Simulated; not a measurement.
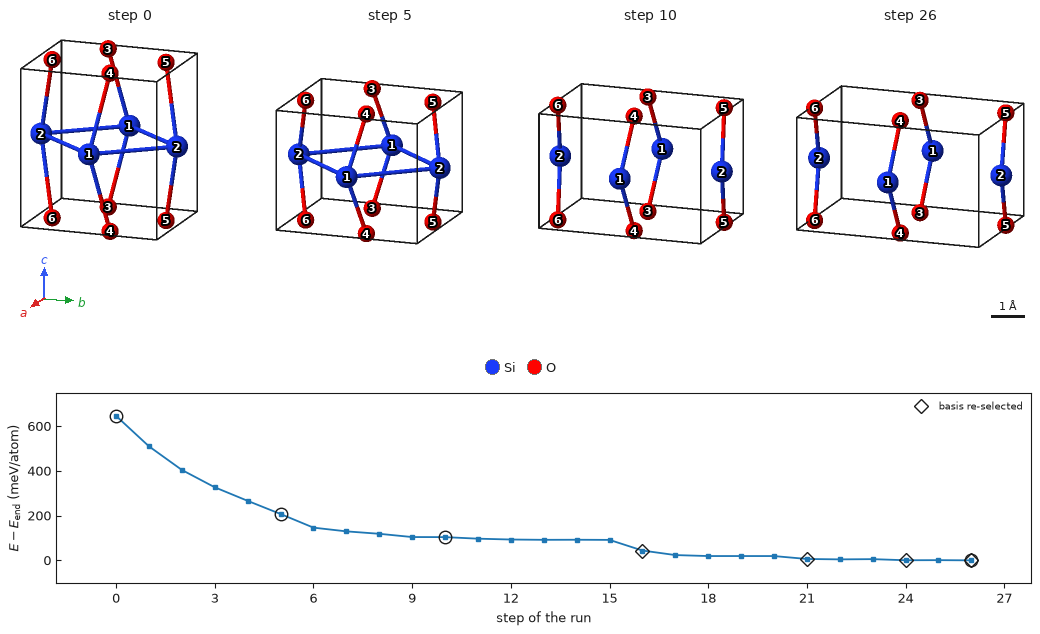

Frames of a relaxation of solid SiO₂ (a generated structure, set up in Pbam) (coarse preliminary run), marked on the history of the run. The picture is a ball-and-stick view of the cell of the calculation, seen slightly off an axis.

These are results of an electronic-structure code, DFT PBE, scalar-relativistic, plane waves, PAW, not measurements.

Input file:
```yaml
crystal:
  lattice:
    - [3.60473994, 0.0, 0.0]
    - [0.0, 4.46266866, 0.0]
    - [0.0, 0.0, 5.04644793]
  atoms:
    - { symbol: Si, position: [0.0, 0.5, 0.5] }
    - { symbol: Si, position: [0.5, 0.0, 0.5] }
    - { symbol: O, position: [0.12634784, 0.38176006, 0.0] }
    - { symbol: O, position: [0.87365216, 0.61823994, 0.0] }
    - { symbol: O, position: [0.37365216, 0.88176006, 0.0] }
    - { symbol: O, position: [0.62634784, 0.11823994, 0.0] }
basis:
  ecutwfc: 420
kpoints:
  mp_grid: { grid: [6, 4, 4] }
hamiltonian:
  xc: pbe
scf:
  occupations: { method: gaussian, width: 0.1 }
  lower_state_search: "off"
output:
  forces: true
  stress: true
  eigenvalues: true
relax:
  adjacent_minimum: "off"
  f_tol: 0.04
  max_steps: 70
  cell: { stress_tol: 0.4 }
```

Command:
```bash
dft run input.yaml --threads 1 --pin off --max-ram 2560MiB --backend cpu --events-out ev --progress --plain --runs-dir out
```

**What happens along the run?**

Over 22 accepted moves (26 points after the start) the energy falls by 646 meV per atom. The largest force component goes from 2.3 to 0.0059 eV/Å. The pressure goes from −6.16 to 0.06 GPa. At 4 points the geometry stayed and the basis and grid were re-selected for the new cell (energy shift of 47.6 meV per atom at most each time). The largest moves relative to the cell, 0.63 Å, are those of O3, O4, O5 and O6. O6 goes along [2 −3 0]. Si stays in place. The drawn cell changes as follows: a 3.605 → 3.987 Å (+10.6 %), b 4.463 → 5.987 Å (+34.2 %), c 5.046 → 3.585 Å (−29.0 %); the volume changes by +5.4 %. Near-neighbour distances that change, for instance: Si1–Si2 2.868 → 3.597 Å, Si1–O3 2.618 → 1.950 Å, O3–O4 1.394 → 1.537 Å. The space group stays Pbam (No. 55). Energy changes below include the shifts from bases selected anew. From step 0 to 5: O atoms move most (0.13 Å), volume −12.5 %, energy −439 meV per atom. From step 5 to 10: O atoms move most (0.37 Å), volume +3.2 %, energy −103 meV per atom. From step 10 to 26: O atoms move most (0.10 Å), volume +16.7 %, energy −104 meV per atom.

```csv
step,"E − E(0), meV/atom","largest force component, eV/Å","pressure, GPa","volume, Å³/atom",note
0,0.00,2.3101,-6.16,13.530,
1,-136.11,1.1765,-4.42,13.210,
2,-241.73,0.3598,-1.68,12.816,
3,-319.28,0.5726,0.39,12.394,
4,-379.92,0.5380,1.54,12.065,
5,-438.74,0.3933,3.59,11.844,
6,-499.76,0.1095,3.89,11.999,
7,-516.38,0.2659,-0.52,12.634,
8,-527.28,0.8968,1.51,12.486,
9,-541.85,0.2778,-0.95,12.280,
10,-542.17,0.6498,-4.32,12.223,
11,-549.13,0.0624,0.35,12.273,
12,-552.91,0.1444,0.29,12.233,
13,-554.27,0.0504,0.21,12.008,
14,-553.92,0.0578,-0.44,12.155,
15,-554.56,0.0038,0.00,12.123,
16,-602.13,0.0184,3.84,12.123,"same geometry, new basis"
17,-622.44,0.0512,1.24,12.857,
18,-626.79,0.1449,0.04,13.210,
19,-626.82,0.0711,0.31,13.272,
20,-626.85,0.0089,-0.01,13.315,
21,-639.89,0.0078,1.31,13.315,"same geometry, new basis"
22,-641.67,0.0050,0.63,13.719,
23,-640.65,0.0019,0.04,14.082,
24,-645.57,0.0023,0.21,14.082,"same geometry, new basis"
25,-645.15,0.0055,0.03,14.263,
26,-646.05,0.0059,0.06,14.263,"same geometry, new basis"
```

Timing: the PBE cell relaxation behind this (6 atoms in its input) needed 3.8 min (wall time) on one thread of AMD EPYC (Zen 3), with a peak memory of 0.38 GiB. The host was shared with other jobs. The program was a development build.
